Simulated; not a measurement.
## Geometry relaxation, with input and output: Al$_{3}$InAs$_{4}$ (part 2 of 2)

Al$_{3}$InAs$_{4}$ (P-4m2, 8 atoms in the cell); DFT, r2SCAN, plane waves, PAW, no spin polarisation; cutoff 500 eV, 6×6×2 k-mesh, Fermi–Dirac smearing of 0.02 eV. The structure was built on a prototype by a generator; it need not be a known phase. The geometry comes from this level: PBE.

Geometry of the input (Å; fractional positions):
```
4.1273  0.0000  0.0000
0.0000  4.1273  0.0000
0.0000  0.0000  11.6791
Al 0.0000  0.0000  0.7592
As 0.0000  0.5000  0.8796
Al 0.5000  0.5000  0.0000
As 0.5000  0.0000  0.1204
Al 0.0000  0.0000  0.2408
As 0.0000  0.5000  0.3592
In 0.5000  0.5000  0.5000
As 0.5000  0.0000  0.6408
```

Output, continued:
```
--- Forces (eV/Å), atoms counted from 1 ---
  atom   1  Al     0.00000000    -0.00000000     0.00006879
  atom   2  As    -0.00000000     0.00000000    -0.00011065
  atom   3  Al     0.00000000    -0.00000000    -0.00000000
  atom   4  As    -0.00000000     0.00000000     0.00011065
  atom   5  Al     0.00000000    -0.00000000    -0.00006879
  atom   6  As    -0.00000000     0.00000000     0.00004690
  atom   7  In     0.00000000    -0.00000000    -0.00000000
  atom   8  As    -0.00000000     0.00000000    -0.00004690
  max |Σ_I F_I| component: 3.91e-16 eV/Å
--- Stress (GPa, compression-positive) ---
       -0.000315       0.000000       0.000000
        0.000000      -0.000315       0.000000
        0.000000       0.000000       0.000263
  P = ⅓ Tr σ = -0.0001 GPa (-0.001 kbar)
--- Band table (eV; the first three rows and the last of 20) ---
  k-point 0: bands = ["-28.7122", "-28.7122", "-28.7053", "-28.7050", "-28.6958", "-28.6958", "-28.6874", "-28.6874", "-28.6846", "-28.6845", "-28.6327", "-28.6322", "-28.6283", "-28.6283", "-28.6273", "-28.6273", "-28.6191", "-28.6186", "-28.6165", "-28.6161", "-8.2315", "-8.0625", "-8.0625", "-7.9861", "-7.9717", "-5.7881", "-5.0029", "-4.9486", "-3.7516", "0.8343", "2.9638", "3.3165", "4.1118", "4.1118", "4.8834", "4.8834", "5.2438", "5.2438", "6.3603", "6.5310", "6.5310", "8.3060", "8.3265", "8.9652", "9.2477", "9.5402", "10.3174", "10.6713", "11.0602", "11.0602"]
  k-point 1: bands = ["-28.7122", "-28.7122", "-28.7053", "-28.7050", "-28.6958", "-28.6958", "-28.6874", "-28.6874", "-28.6846", "-28.6844", "-28.6327", "-28.6322", "-28.6283", "-28.6283", "-28.6273", "-28.6273", "-28.6191", "-28.6186", "-28.6165", "-28.6161", "-8.2316", "-8.0625", "-8.0625", "-7.9860", "-7.9717", "-5.6142", "-5.5299", "-4.1987", "-4.1834", "1.3490", "1.7656", "4.2222", "4.2222", "4.5200", "4.5200", "4.8916", "5.0889", "5.7822", "5.7822", "6.1950", "6.1950", "8.3691", "8.7492", "9.2323", "9.5593", "9.6751", "10.1105", "10.3318", "10.5754", "11.8235"]
  k-point 2: bands = ["-28.7122", "-28.7122", "-28.7052", "-28.7048", "-28.6959", "-28.6958", "-28.6874", "-28.6871", "-28.6847", "-28.6845", "-28.6324", "-28.6320", "-28.6284", "-28.6283", "-28.6274", "-28.6273", "-28.6191", "-28.6187", "-28.6163", "-28.6160", "-8.2199", "-8.0871", "-8.0614", "-7.9812", "-7.9771", "-5.5996", "-4.8612", "-4.8043", "-3.7455", "0.9513", "2.3660", "2.6302", "3.4451", "4.2795", "4.7988", "4.9174", "4.9889", "5.2233", "5.3493", "5.9349", "6.4656", "8.7280", "9.3423", "9.6297", "9.9923", "10.2503", "10.9056", "11.0698", "11.2439", "11.2856"]
  k-point 19: bands = ["-28.7127", "-28.7121", "-28.7039", "-28.7039", "-28.6964", "-28.6959", "-28.6860", "-28.6860", "-28.6851", "-28.6851", "-28.6304", "-28.6304", "-28.6291", "-28.6287", "-28.6275", "-28.6274", "-28.6194", "-28.6194", "-28.6155", "-28.6155", "-8.1910", "-8.1910", "-8.0218", "-8.0113", "-7.9517", "-3.8750", "-3.8750", "-3.5852", "-3.5852", "0.9261", "0.9823", "1.0478", "1.0674", "3.5717", "3.6708", "3.8360", "3.8439", "3.8439", "3.8762", "3.9324", "3.9324", "9.2776", "9.2776", "9.3900", "9.3900", "9.5325", "10.1630", "10.2527", "10.5599", "14.7085"]
--- Relaxed structure (5 steps of the walk, 5 accepted, 1 SCFs on fresh bases) ---
  F+E_penalty+E_count = -26695.80031108 eV   max|allowed force component| = 1.107e-4 eV/Å   (the final SCF, on the basis selected at the relaxed cell)
  cell:  # Å, volume = 193.2840 Å³
    - [4.086993456650262, 0.0, 1.361631934897542e-34]
    - [0.0, 4.086993456650262, 0.0]
    - [3.85302653410064e-34, 0.0, 11.57145649882824]
  atoms:
    - { symbol: Al, position: [-1.7717326861576946e-34, 0.0, 0.758855366566707] }
    - { symbol: As, position: [-8.384743164943824e-35, 0.49999999999999994, 0.8794593920174661] }
    - { symbol: Al, position: [0.49999999999999994, 0.49999999999999994, -6.382225084408018e-20] }
    - { symbol: As, position: [0.49999999999999994, 0.0, 0.12054060798253381] }
    - { symbol: Al, position: [-2.4133478153012222e-34, 0.0, 0.24114463343329287] }
    - { symbol: As, position: [1.5143575263989842e-33, 0.49999999999999994, 0.3596158853452113] }
    - { symbol: In, position: [0.49999999999999994, 0.49999999999999994, 0.5] }
    - { symbol: As, position: [0.49999999999999994, 0.0, 0.6403841146547888] }
```

File rho_z.tsv:
```
# z_ang	rho[e/angstrom^3]
# format = dft-planar-average/11
# lattice	4.086993457	0.000000000	0.000000000
# lattice	0.000000000	4.086993457	0.000000000
# lattice	0.000000000	0.000000000	11.571456499
# sites	8
# site	13	-0.000000000	0.000000000	8.781061863
# site	33	-0.000000000	2.043496728	10.176626097
# site	13	2.043496728	2.043496728	-0.000000000
# site	33	2.043496728	0.000000000	1.394830402
# site	13	-0.000000000	0.000000000	2.790394636
# site	33	0.000000000	2.043496728	4.161279574
# site	49	2.043496728	2.043496728	5.785728249
# site	33	2.043496728	0.000000000	7.410176925
0.000000	1.177460e-1
0.128572	1.210295e-1
0.257143	1.308098e-1
0.385715	1.468648e-1
0.514287	1.690514e-1
0.642859	2.008422e-1
0.771430	2.561440e-1
0.900002	3.630678e-1
1.028574	5.488761e-1
1.157146	7.972890e-1
1.285717	1.016772e0
1.414289	1.086089e0
1.542861	9.611387e-1
1.671433	7.195652e-1
1.800004	4.839215e-1
1.928576	3.232892e-1
2.057148	2.355485e-1
2.185720	1.897537e-1
2.314291	1.617923e-1
2.442863	1.416786e-1
2.571435	1.277047e-1
2.700007	1.202112e-1
2.828578	1.193782e-1
2.957150	1.252437e-1
3.085722	1.377254e-1
3.214293	1.565213e-1
3.342865	1.825530e-1
3.471437	2.233337e-1
3.600009	2.995660e-1
3.728580	4.424019e-1
3.857152	6.642022e-1
3.985724	9.128472e-1
4.114296	1.071202e0
4.242867	1.042884e0
4.371439	8.455980e-1
4.500011	5.938801e-1
4.628583	3.944668e-1
4.757154	2.816155e-1
4.885726	2.375646e-1
5.014298	2.397624e-1
5.142870	2.807834e-1
5.271441	3.605579e-1
5.400013	4.721101e-1
5.528585	5.934259e-1
5.657157	6.897569e-1
5.785728	7.267701e-1
5.914300	6.897569e-1
6.042872	5.934259e-1
6.171443	4.721101e-1
6.300015	3.605579e-1
6.428587	2.807834e-1
6.557159	2.397624e-1
6.685730	2.375646e-1
6.814302	2.816155e-1
6.942874	3.944668e-1
7.071446	5.938801e-1
7.200017	8.455980e-1
7.328589	1.042884e0
7.457161	1.071202e0
7.585733	9.128472e-1
7.714304	6.642022e-1
7.842876	4.424019e-1
7.971448	2.995660e-1
8.100020	2.233337e-1
8.228591	1.825530e-1
8.357163	1.565213e-1
8.485735	1.377254e-1
8.614307	1.252437e-1
8.742878	1.193782e-1
8.871450	1.202112e-1
9.000022	1.277047e-1
9.128593	1.416786e-1
9.257165	1.617923e-1
9.385737	1.897537e-1
9.514309	2.355485e-1
9.642880	3.232892e-1
9.771452	4.839215e-1
9.900024	7.195652e-1
10.028596	9.611387e-1
10.157167	1.086089e0
10.285739	1.016772e0
10.414311	7.972890e-1
10.542883	5.488761e-1
10.671454	3.630678e-1
10.800026	2.561440e-1
10.928598	2.008422e-1
11.057170	1.690514e-1
11.185741	1.468648e-1
11.314313	1.308098e-1
11.442885	1.210295e-1
```

File v_z.tsv:
```
# z_ang	v_es[eV]	v_tot[eV]
# format = dft-planar-average/11
# xc	r2scan
# density_cutoff_ev	2000
# datasets	Al=:simpson_from_first_knot:soft:shift=0	As=:simpson_from_first_knot:soft:shift=0	In=:simpson_from_first_knot:soft:shift=0
# lattice	4.086993457	0.000000000	0.000000000
# lattice	0.000000000	4.086993457	0.000000000
# lattice	0.000000000	0.000000000	11.571456499
# sites	8
# site	13	-0.000000000	0.000000000	8.781061863
# site	33	-0.000000000	2.043496728	10.176626097
# site	13	2.043496728	2.043496728	-0.000000000
# site	33	2.043496728	0.000000000	1.394830402
# site	13	-0.000000000	0.000000000	2.790394636
# site	33	0.000000000	2.043496728	4.161279574
# site	49	2.043496728	2.043496728	5.785728249
# site	33	2.043496728	0.000000000	7.410176925
0.000000	5.580207e0	-3.218753e0
0.128572	5.537272e0	-3.269107e0
0.257143	5.413437e0	-3.395332e0
0.385715	5.179832e0	-3.615844e0
0.514287	4.838885e0	-4.041649e0
0.642859	4.594466e0	-4.514077e0
0.771430	4.680378e0	-4.693293e0
0.900002	5.103968e0	-4.493100e0
1.028574	5.686444e0	-4.083897e0
1.157146	6.242193e0	-3.634735e0
1.285717	6.631007e0	-3.303484e0
1.414289	6.741477e0	-3.218584e0
1.542861	6.538754e0	-3.380305e0
1.671433	6.085956e0	-3.767310e0
1.800004	5.506413e0	-4.218242e0
1.928576	4.950129e0	-4.586215e0
2.057148	4.614064e0	-4.684950e0
2.185720	4.639097e0	-4.393287e0
2.314291	4.939921e0	-3.902902e0
2.442863	5.256650e0	-3.543310e0
2.571435	5.447601e0	-3.376220e0
2.700007	5.541497e0	-3.277597e0
2.828578	5.550589e0	-3.277804e0
2.957150	5.472003e0	-3.368294e0
3.085722	5.297718e0	-3.548458e0
3.214293	4.983045e0	-3.869867e0
3.342865	4.625172e0	-4.367935e0
3.471437	4.505269e0	-4.732482e0
3.600009	4.785445e0	-4.689757e0
3.728580	5.362332e0	-4.305719e0
3.857152	6.012546e0	-3.772679e0
3.985724	6.562743e0	-3.278138e0
4.114296	6.890263e0	-2.960780e0
4.242867	6.921090e0	-2.901683e0
4.371439	6.671444e0	-3.078001e0
4.500011	6.248563e0	-3.424595e0
4.628583	5.810738e0	-3.744446e0
4.757154	5.480828e0	-3.971273e0
4.885726	5.208050e0	-4.155779e0
5.014298	4.865068e0	-4.526780e0
5.142870	4.340695e0	-5.230710e0
5.271441	3.617793e0	-6.218406e0
5.400013	2.881090e0	-7.227642e0
5.528585	2.310267e0	-7.986046e0
5.657157	1.962746e0	-8.474931e0
5.785728	1.848476e0	-8.639705e0
5.914300	1.962746e0	-8.474931e0
6.042872	2.310267e0	-7.986046e0
6.171443	2.881090e0	-7.227642e0
6.300015	3.617793e0	-6.218406e0
6.428587	4.340695e0	-5.230710e0
6.557159	4.865068e0	-4.526780e0
6.685730	5.208050e0	-4.155779e0
6.814302	5.480828e0	-3.971273e0
6.942874	5.810738e0	-3.744446e0
7.071446	6.248563e0	-3.424595e0
7.200017	6.671444e0	-3.078001e0
7.328589	6.921090e0	-2.901683e0
7.457161	6.890263e0	-2.960780e0
7.585733	6.562743e0	-3.278138e0
7.714304	6.012546e0	-3.772679e0
7.842876	5.362332e0	-4.305719e0
7.971448	4.785445e0	-4.689757e0
8.100020	4.505269e0	-4.732482e0
8.228591	4.625172e0	-4.367935e0
8.357163	4.983045e0	-3.869867e0
8.485735	5.297718e0	-3.548458e0
8.614307	5.472003e0	-3.368294e0
8.742878	5.550589e0	-3.277804e0
8.871450	5.541497e0	-3.277597e0
9.000022	5.447601e0	-3.376220e0
9.128593	5.256650e0	-3.543310e0
9.257165	4.939921e0	-3.902902e0
9.385737	4.639097e0	-4.393287e0
9.514309	4.614064e0	-4.684950e0
9.642880	4.950129e0	-4.586215e0
9.771452	5.506413e0	-4.218242e0
9.900024	6.085956e0	-3.767310e0
10.028596	6.538754e0	-3.380305e0
10.157167	6.741477e0	-3.218584e0
10.285739	6.631007e0	-3.303484e0
10.414311	6.242193e0	-3.634735e0
10.542883	5.686444e0	-4.083897e0
10.671454	5.103968e0	-4.493100e0
10.800026	4.680378e0	-4.693293e0
10.928598	4.594466e0	-4.514077e0
11.057170	4.838885e0	-4.041649e0
11.185741	5.179832e0	-3.615844e0
11.314313	5.413437e0	-3.395332e0
11.442885	5.537272e0	-3.269107e0
```

Trajectory as extended XYZ (Å, eV, eV/Å), 6 frames, from step=1 to step=6:
```
8
Lattice="4.1273 0.0000 0.0000 0.0000 4.1273 0.0000 0.0000 0.0000 11.6791" Properties=species:S:1:pos:R:3:forces:R:3 step=1 energy=-26695.76486 pressure_GPa=-1.94
Al    0.0000    0.0000    8.8666    0.0000   0.0000  -0.0106
As    0.0000    2.0637   10.2732    0.0000   0.0000   0.0018
Al    2.0637    2.0637    0.0000    0.0000   0.0000   0.0000
As    2.0637    0.0000    1.4060    0.0000   0.0000  -0.0018
Al    0.0000    0.0000    2.8125    0.0000   0.0000   0.0106
As    0.0000    2.0637    4.1953    0.0000   0.0000   0.0501
In    2.0637    2.0637    5.8396    0.0000   0.0000   0.0000
As    2.0637    0.0000    7.4838    0.0000   0.0000  -0.0501
8
Lattice="4.0779 0.0000 0.0000 0.0000 4.0779 0.0000 0.0000 0.0000 11.5393" Properties=species:S:1:pos:R:3:forces:R:3 step=2 energy=-26695.79128 pressure_GPa=0.57
Al    0.0000    0.0000    8.7392    0.0000   0.0000   0.0255
As    0.0000    2.0389   10.1398    0.0000   0.0000  -0.0044
Al    2.0389    2.0389    0.0000    0.0000   0.0000   0.0000
As    2.0389    0.0000    1.3995    0.0000   0.0000   0.0044
Al    0.0000    0.0000    2.8001    0.0000   0.0000  -0.0255
As    0.0000    2.0389    4.1770    0.0000   0.0000  -0.2456
In    2.0389    2.0389    5.7697    0.0000   0.0000   0.0000
As    2.0389    0.0000    7.3624    0.0000   0.0000   0.2456
8
Lattice="4.0862 0.0000 0.0000 0.0000 4.0862 0.0000 0.0000 0.0000 11.5710" Properties=species:S:1:pos:R:3:forces:R:3 step=3 energy=-26695.80039 pressure_GPa=0.03
Al    0.0000    0.0000    8.7863    0.0000   0.0000  -0.0306
As    0.0000    2.0431   10.1788    0.0000   0.0000   0.0015
Al    2.0431    2.0431    0.0000    0.0000   0.0000   0.0000
As    2.0431    0.0000    1.3922    0.0000   0.0000  -0.0015
Al    0.0000    0.0000    2.7847    0.0000   0.0000   0.0306
As    0.0000    2.0431    4.1564    0.0000   0.0000   0.0255
In    2.0431    2.0431    5.7855    0.0000   0.0000   0.0000
As    2.0431    0.0000    7.4146    0.0000   0.0000  -0.0255
8
Lattice="4.0875 0.0000 0.0000 0.0000 4.0875 0.0000 0.0000 0.0000 11.5723" Properties=species:S:1:pos:R:3:forces:R:3 step=4 energy=-26695.80066 pressure_GPa=-0.02
Al    0.0000    0.0000    8.7809    0.0000   0.0000   0.0077
As    0.0000    2.0437   10.1769    0.0000   0.0000   0.0010
Al    2.0437    2.0437    0.0000    0.0000   0.0000   0.0000
As    2.0437    0.0000    1.3954    0.0000   0.0000  -0.0010
Al    0.0000    0.0000    2.7914    0.0000   0.0000  -0.0077
As    0.0000    2.0437    4.1617    0.0000   0.0000   0.0041
In    2.0437    2.0437    5.7862    0.0000   0.0000   0.0000
As    2.0437    0.0000    7.4107    0.0000   0.0000  -0.0041
8
Lattice="4.0870 0.0000 0.0000 0.0000 4.0870 0.0000 0.0000 0.0000 11.5715" Properties=species:S:1:pos:R:3:forces:R:3 step=5 energy=-26695.80068 pressure_GPa=0.00
Al    0.0000    0.0000    8.7811    0.0000   0.0000   0.0001
As    0.0000    2.0435   10.1766    0.0000   0.0000  -0.0001
Al    2.0435    2.0435    0.0000    0.0000   0.0000   0.0000
As    2.0435    0.0000    1.3948    0.0000   0.0000   0.0001
Al    0.0000    0.0000    2.7904    0.0000   0.0000  -0.0001
As    0.0000    2.0435    4.1613    0.0000   0.0000   0.0000
In    2.0435    2.0435    5.7857    0.0000   0.0000   0.0000
As    2.0435    0.0000    7.4102    0.0000   0.0000   0.0000
8
Lattice="4.0870 0.0000 0.0000 0.0000 4.0870 0.0000 0.0000 0.0000 11.5715" Properties=species:S:1:pos:R:3:forces:R:3 step=6 energy=-26695.80031 pressure_GPa=-0.00
Al    0.0000    0.0000    8.7811    0.0000   0.0000   0.0001
As    0.0000    2.0435   10.1766    0.0000   0.0000  -0.0001
Al    2.0435    2.0435    0.0000    0.0000   0.0000   0.0000
As    2.0435    0.0000    1.3948    0.0000   0.0000   0.0001
Al    0.0000    0.0000    2.7904    0.0000   0.0000  -0.0001
As    0.0000    2.0435    4.1613    0.0000   0.0000   0.0000
In    2.0435    2.0435    5.7857    0.0000   0.0000   0.0000
As    2.0435    0.0000    7.4102    0.0000   0.0000   0.0000
```

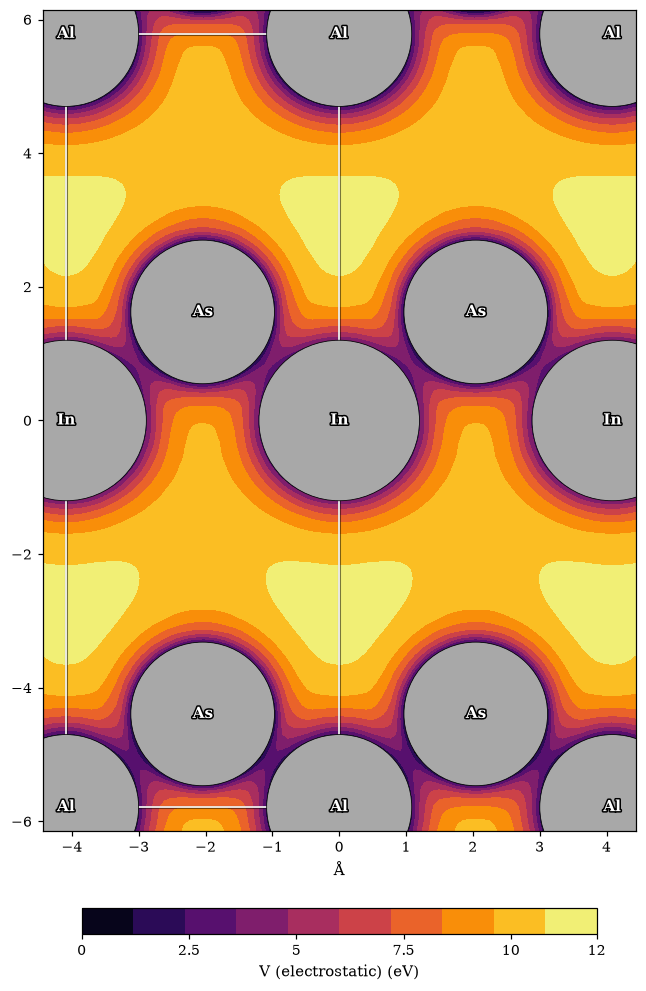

Fig. 1: Electrostatic potential (local pseudopotential plus Hartree) felt by an electron on the (100) plane of the conventional cell. Grey discs, where drawn, cover atomic cores. Outside the cores the potential energy rises away from the atoms and is highest about 2.4 Å from the nearest atoms; outside the discs it spans about 10 eV, and its zero is arbitrary. In a PAW calculation such maps are meaningful between the atoms, not at the nuclei.

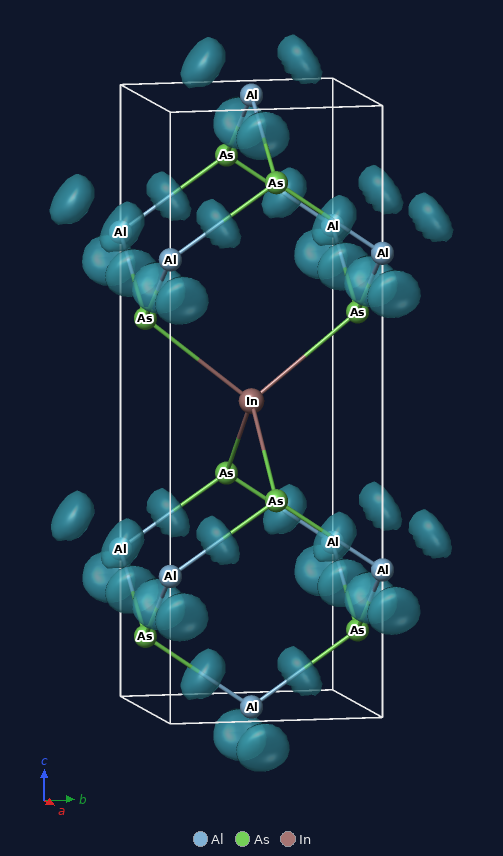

Fig. 2: Isosurface of the electron localisation function at 0.85 (cyan), seen slightly off an axis. Core shells and regions of very low density are left out. Sticks mark near contacts. The outline is the cell set on symmetry axes. The ELF exceeds this value in twelve regions between bonded Al–As atoms (shared pairs), counted in one cell of 8 atoms.  Values along the shortest contacts: Al–As (2.46 Å): the ELF peaks at about 0.95 between the atoms, which marks a covalent bond. In–As (2.61 Å): the ELF peaks at about 0.75 between the atoms (a shared electron pair).

The r2SCAN relaxation behind this (8 atoms in its input) needed 51 s on 4 threads of Arm Neoverse V1, with a peak memory of 0.93 GiB. Launch command: `dft run input.yaml --threads 4 --pin off --max-ram 6451MiB --backend cpu --events-out ev --progress --plain --runs-dir out`. The host was shared with other jobs. The program was a development build.
